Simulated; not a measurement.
# Single-point calculation, with input and output: Ga$_{3}$N$_{2}$

The run: single-point calculation of Ga$_{3}$N$_{2}$ (R-3m, 5 atoms in the cell). Method and program: DFT PBE, scalar-relativistic, plane waves, PAW, no spin polarisation.

The structure was made by swapping elements on the sites of another compound; it need not be a known phase. It belongs to a series of runs on one base structure; here: anti-tetradymite type (R-3m, No. 166). Figures and captions count atoms from 1; the log counts them from 0 in places.

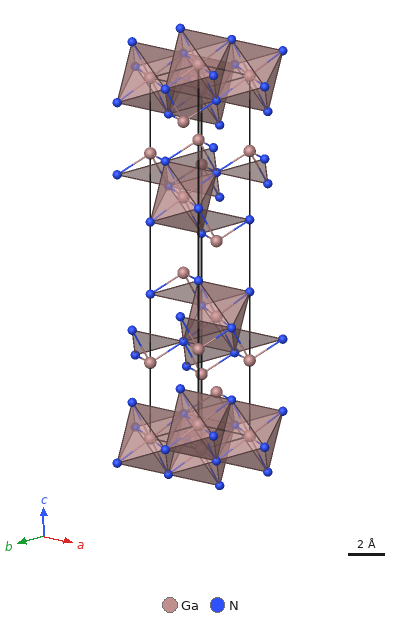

**Figure 1.** The input geometry (polyhedral view of the cell 3 times as large as that of the calculation, set on its symmetry axes, seen at an oblique angle; polyhedra are completed across the faces of the cell).

### Key numbers

```json
{"quantity": "outcome", "value": "converged"}
{"quantity": "space group (tolerance 0.01 Å)", "value": "R-3m (166)"}
{"quantity": "electrons treated", "value": "49"}
{"quantity": "free energy", "value": "−12115.4454 eV"}
{"quantity": "Fermi energy", "value": "9.664 eV"}
{"quantity": "gap on the k-point mesh", "value": "none (metallic)"}
{"quantity": "pressure", "value": "−16.01 GPa"}
{"quantity": "largest force (length of the vector)", "value": "2.391 eV/Å"}
{"quantity": "hardware", "value": "1 thread of Intel Xeon (Granite Rapids), 192 GiB of memory available, shared host"}
{"quantity": "wall time", "value": "1.6 s"}
{"quantity": "peak memory", "value": "0.38 GiB"}
```

The cell holds an odd number of electrons but the run has no spin polarisation.

### Input file
```yaml
crystal:
  lattice:
    - [1.6160857527, 0.9330475444, 7.4913772325]
    - [-1.6160857527, 0.9330475444, 7.4913772325]
    - [0.0, -1.8660950887, 7.4913772325]
  atoms:
    - { symbol: Ga, position: [0.0, 0.0, 0.0] }
    - { symbol: Ga, position: [0.2095, 0.2095, 0.2095] }
    - { symbol: Ga, position: [0.7905, 0.7905, 0.7905] }
    - { symbol: "N", position: [0.4, 0.4, 0.4] }
    - { symbol: "N", position: [0.6, 0.6, 0.6] }
basis:
  ecutwfc: 420
kpoints:
  mp_grid: { grid: [6, 6, 6] }
hamiltonian:
  xc: pbe
scf:
  occupations: { method: gaussian, width: 0.1 }
  lower_state_search: "off"
output:
  forces: true
  stress: true
  eigenvalues: true
```

Command:
```bash
dft run input.yaml --threads 1 --pin off --max-ram 2560MiB --backend cpu --events-out ev --progress --plain --runs-dir out
```

### Output
```
basis.fft_grid_basis auto: the FFT boxes are laid along the combinations [[1, 0, -1], [0, 1, -1], [0, 0, 1]] of the cell's own vectors, 3.232, 3.232 and 7.720 Å long. The dense box has 24×24×54 points. Along the cell's own vectors, as sized, it would have 54×54×54, 5.06 times as many. Of the 12 symmetry operations that the crystal satisfies within crystal.symmetry.tolerance (time reversal apart; of a slab, those that keep its plane) the dense box along the cell's own vectors carries 12, and the one as laid loses 8 of those. basis.fft_grid_basis: typed keeps the cell's own vectors: state it where this run's energies or levels are differenced outside the engine with another run's, or held beside a run that keeps those vectors.
Engine: dft, x86_64-unknown-linux-gnu
Pseudopotentials: kind: paw
Pseudopotential: Ga, paw, valence charge 13, recommended cutoff 420 eV (normal), Ga.paw
Pseudopotential: N, paw, valence charge 5, recommended cutoff 420 eV (normal), N.paw
Functional definition: PBE
  parameter kappa = 0.804
  parameter beta = 0.06672455060314922
  exchange = pbe_x(kappa = kappa, mu = beta*pi^2/3)
  correlation = pbe_c(beta = beta)
Crystal: 5 atoms, lattice volume = 67.777 Å³
Basis set: ecut = 420 eV, 1333 PW (Γ), FFT grids on a1−a3, a2−a3, a3, exchange–correlation on 48×48×108 points (8 copies of the dense FFT grid, shifted against one another)
Bands: 30, of which v1, the nominal top of the filled ones, is band 25 counted from 1 (24 counted from 0)
Symmetry: 12 space group operations
Space group: R-3m (ITA 166), of the structure as read, at distance tolerance 4.1e-5 Å
k-points: 32 of 216
Non-local potential: Ga, projectors of the file, l = 0: 2, l = 1: 2, l = 2: 3, l = 3: 1
Non-local potential: N, projectors of the file, l = 0: 2, l = 1: 2, l = 2: 1
PAW form: soft (Blöchl's): semilocal exchange-correlation on the pseudo side does not see the compensation charge
PAW one-centre angular grid: Ga, 590 points (default); XC on 64 Gauss nodes
PAW one-centre angular grid: N, 110 points (default); XC on 64 Gauss nodes
Initial density: superposition of atomic densities (neutral atoms: chi_scale 0, normalization atom), corrected by the library's trained network
Initial wavefunctions: pseudopotential atomic-orbital guess
Functional: x = pbe(κ = 0.804, μ = 0.2195149727645171), c = pbe(β = 0.06672455060314922)
SCF iter   1: F=—  HF=-12115.445277 eV  |F-HF|=—  |Δ(HF+E_count)|=         —  Δρ=2.12e-3  dr2=2.23e-3  ethr=1.77e-3  ⟨swp⟩=5.1  Hψ=3456  notcnv=0
preconditioner: auto → Resta (q_TF=auto, 2.585 Å⁻¹)  ε∞=5.4  [insulator: Δε(μ)=0.113 eV  Ē_g=15.135 eV  σ=0.100 eV  W_gap=0.55  n_scr=24 (ndim 8)  ℏωp=31.6 eV  f_vac=0.000  D(μ)=1.11/eV (n_scr^D=4)  ε∞_Penn≈5.4]
SCF iter   2: F=—  HF=-12115.445390 eV  |F-HF|=—  |Δ(HF+E_count)|=   1.14e-4  Δρ=1.13e-3  dr2=6.93e-4  ethr=4.55e-6  ⟨swp⟩=1.9  Hψ=1469  notcnv=0
SCF iter   3: F=—  HF=-12115.445410 eV  |F-HF|=—  |Δ(HF+E_count)|=   1.95e-5  Δρ=2.20e-4  dr2=3.69e-5  ethr=1.41e-6  ⟨swp⟩=3.0  Hψ=1736  notcnv=0
automatic band count: iteration 3 solves 29 bands in place of 30: the levels show a gap, and the empty bands left out lie too high to hold charge; the band table lists the bands solved (type scf.n_extra_bands for more)
SCF iter   4: F=—  HF=-12115.445407 eV  |F-HF|=—  |Δ(HF+E_count)|=   2.91e-6  Δρ=1.25e-4  dr2=7.23e-6  ethr=7.53e-8  ⟨swp⟩=2.0  Hψ=1629  notcnv=0
SCF iter   5: F=—  HF=-12115.445407 eV  |F-HF|=—  |Δ(HF+E_count)|=   1.03e-8  Δρ=4.07e-5  dr2=9.15e-7  ethr=1.48e-8  ⟨swp⟩=2.0  Hψ=1604  notcnv=0
SCF iter   6: F=-12115.445407 eV  HF=-12115.445407 eV  |F-HF|=5.81e-9  |Δ(HF+E_count)|=   4.03e-7  Δρ=7.70e-6  dr2=3.51e-8  ethr=2.04e-10  ⟨swp⟩=3.6  Hψ=3907  notcnv=0
SCF 1 converged in 6 iterations: F = -12115.445407 eV  dr2 = 3.51e-8
  greatest PAW one-centre occupation: 0.996 electrons in one spin orbital (limit 2), on the Ga atom at site 0 (counted from 0), in its partial waves of l = 2
```

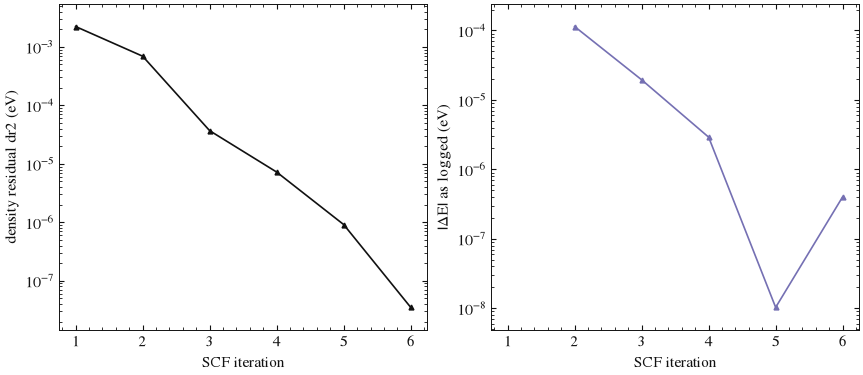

**Figure 2.** Convergence of the self-consistent field: density residual dr2 and size of the energy change against the SCF iteration. The residual falls at every step.

```
SCF converged after 6 iterations
Free energy (F): -12115.445407 eV
Harris-Foulkes:  -12115.445407 eV  (|F-HF|=5.81e-9)
Internal energy: -12115.439845 eV  (E = F + TS)
E sigma→0 (E₀):  -12115.442626 eV
Entropy (-TS):   -0.005562 eV (-1.112 meV/atom)
Fermi energy:    9.663552 eV
--- Per-component energies (eV) ---
  E_band       = -77.228780
  E_kinetic    = 590.710603
  E_local      = -5570.198044  (includes V_loc(G=0)·N_el)
  E_nonlocal   = 1370.428623
  E_hartree    = 2565.673179
  E_xc         = -321.254781
  E_vxc        = -318.690986  (∫ρ·V_xc dr)
  E_paw        = -6225.335105  (= ΣΔE_a)
  E_vpaw       = -1280.826073  (= ΣTr[D̂ρ^β])
  E_aug_tail   = -0.000160  (compensation charges beyond the density's cutoff)
  E_ewald      = -4525.464160
  E_smearing   = -0.005562  (= −TS)
  E_closure    = -0.000000  (closes the sum)
  Σ components = -12115.445407   (vs F -12115.445407, Δ=0.00e0)
--- Forces (eV/Å), atoms counted from 1 ---
  atom   1  Ga    -0.00000000     0.00000000    -0.00000000
  atom   2  Ga     0.00000000     0.00000000     2.39113541
  atom   3  Ga    -0.00000000    -0.00000000    -2.39113541
  atom   4  N      0.00000000    -0.00000000    -0.39254558
  atom   5  N     -0.00000000     0.00000000     0.39254558
  max |Σ_I F_I| component: 5.55e-17 eV/Å
--- Stress (GPa, compression-positive) ---
      -12.064090      -0.000000       0.000000
       -0.000000     -12.064090      -0.000000
        0.000000      -0.000000     -23.902752
  P = ⅓ Tr σ = -16.0103 GPa (-160.103 kbar)
--- Band table (eV; the first three rows and the last of 32) ---
  k-point 0: bands = ["-5.5317", "-5.2339", "-5.2339", "-5.2022", "-5.1486", "-5.1367", "-5.1367", "-5.1270", "-5.1270", "-5.0612", "-5.0612", "-4.9029", "-4.8942", "-4.8942", "-4.8009", "-4.8009", "-4.6211", "0.1856", "4.6004", "5.4995", "8.8852", "8.8852", "8.9504", "8.9504", "11.2684", "11.3074", "15.6699", "15.9040", "17.0128"]
  k-point 1: bands = ["-5.4239", "-5.3565", "-5.2146", "-5.2035", "-5.1760", "-5.1427", "-5.1292", "-5.1182", "-5.0903", "-5.0451", "-5.0261", "-4.9176", "-4.9009", "-4.8959", "-4.7946", "-4.7017", "-4.1135", "0.7117", "4.4735", "5.6995", "7.4703", "7.8531", "8.4515", "8.7858", "11.4581", "12.5258", "14.0306", "14.7912", "15.9985"]
  k-point 2: bands = ["-5.6144", "-5.3475", "-5.2445", "-5.1695", "-5.1559", "-5.1407", "-5.1343", "-5.0958", "-5.0683", "-4.9706", "-4.9508", "-4.9190", "-4.8815", "-4.8765", "-4.7938", "-4.0060", "-3.2497", "2.1572", "3.5600", "4.7373", "7.0014", "7.5337", "7.8643", "8.2891", "8.8334", "11.8651", "12.8846", "14.4576", "15.1018"]
  k-point 31: bands = ["-5.4026", "-5.2297", "-5.2297", "-5.2002", "-5.1388", "-5.1388", "-5.1362", "-5.1362", "-5.0684", "-5.0529", "-5.0529", "-4.9485", "-4.8970", "-4.8970", "-4.8788", "-4.7995", "-4.7995", "0.9213", "2.6710", "8.3387", "8.5217", "8.8926", "8.8926", "8.9434", "8.9434", "12.8130", "14.2987", "16.6042", "16.6042"]
```

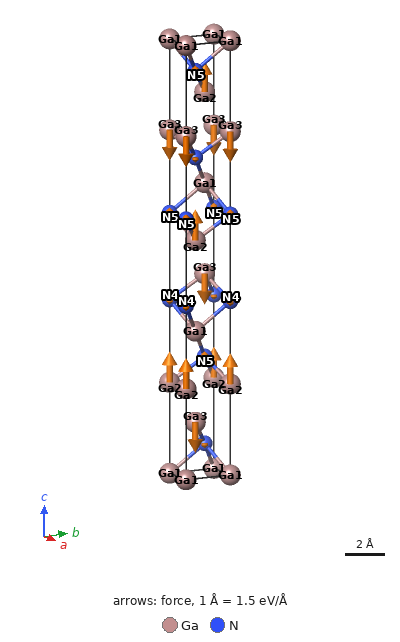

**Figure 3.** Forces on the atoms as orange arrows (ball-and-stick view of the cell 3 times as large as that of the calculation, set on its symmetry axes, seen slightly off an axis; atoms are numbered from 1 in the order of the input). The largest act on Ga2, Ga3 (2.39 eV/Å). The geometry is not a stationary point of this energy.

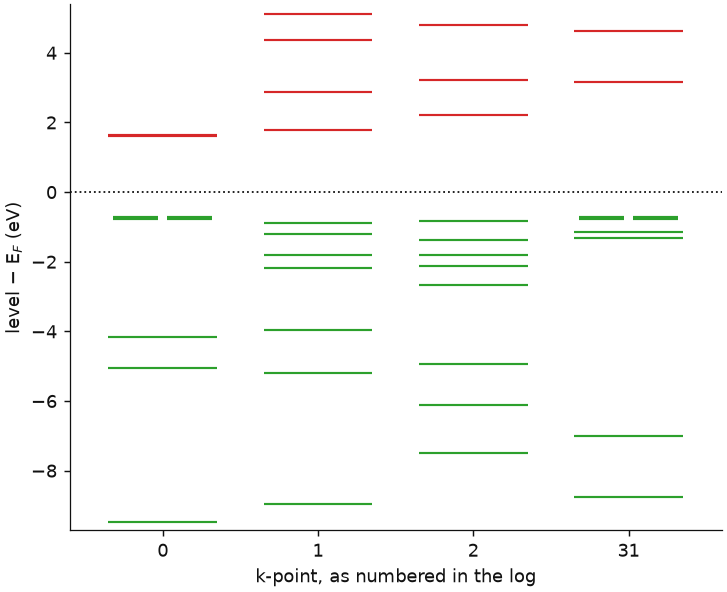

**Figure 4.** Kohn–Sham levels near the Fermi level (dotted) at the few k-points that the log prints; levels within 0.02 eV of each other stand side by side. The system is metallic on the full mesh.
